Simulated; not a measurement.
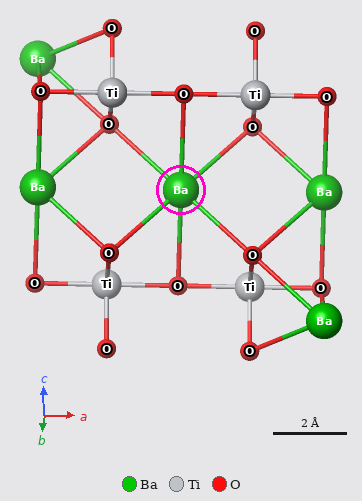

Perfect BaTiO₃. The picture is a ball-and-stick view of the atoms within 6.0 Å of one point, in a slice 3.4 Å thick across the line of sight, seen from a free direction.

Theory: DFT, PBEsol, PAW, plane waves. Settings: plane-wave cutoff 420 eV; k-point mesh 1 × 1 × 1; mesh shifted by (0.25, 0.25, 0.25); collinear spin. Fermi-Dirac smearing of 0.01 eV. A uniform background neutralises the charged cell. The axes drawn are those of the host's conventional cell.

A barium atom is replaced by copper at the ringed place, in charge state +1. The supercell has 40 sites, and the atoms are relaxed at the host's cell.

Question: Predict the relaxed surroundings of the defect.

Answer: In the host the Ba atom has 12 O at 2.81 Å; the Cu atom ends with 5 O at 1.91 to 2.13 Å. Of the host's atoms, an oxygen atom moves furthest from its site, by 0.39 Å. The Cu atom itself moves about 1.06 Å from where it was put, the exact value depending on how a shift of the host is counted. The cell's net moment is 2.00 μB.

The relaxed defect, seen from the same direction:

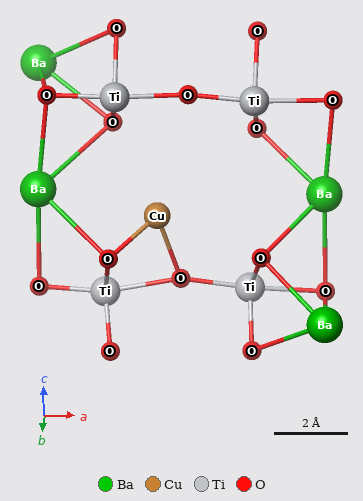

Limits of the set-up: the periodic images lie only 7.9 Å apart, so the values are limited by the cell's size; the cell is charged, on a uniform background, and energies carry no finite-size correction.

Cost: the PBEsol relaxation behind this (40 atoms in its input) took 12 s of wall time on one NVIDIA GB200 GPU, with 8 threads of Arm Neoverse V2. Launch command: `dft run in.yaml --threads 8 --pin off --max-ram 118750MiB --runs-dir r --events-out ev --progress --plain --backend cuda --devices 0, --max-vram 170GiB`. The machine was shared, so the time is rough. The program was a development build.
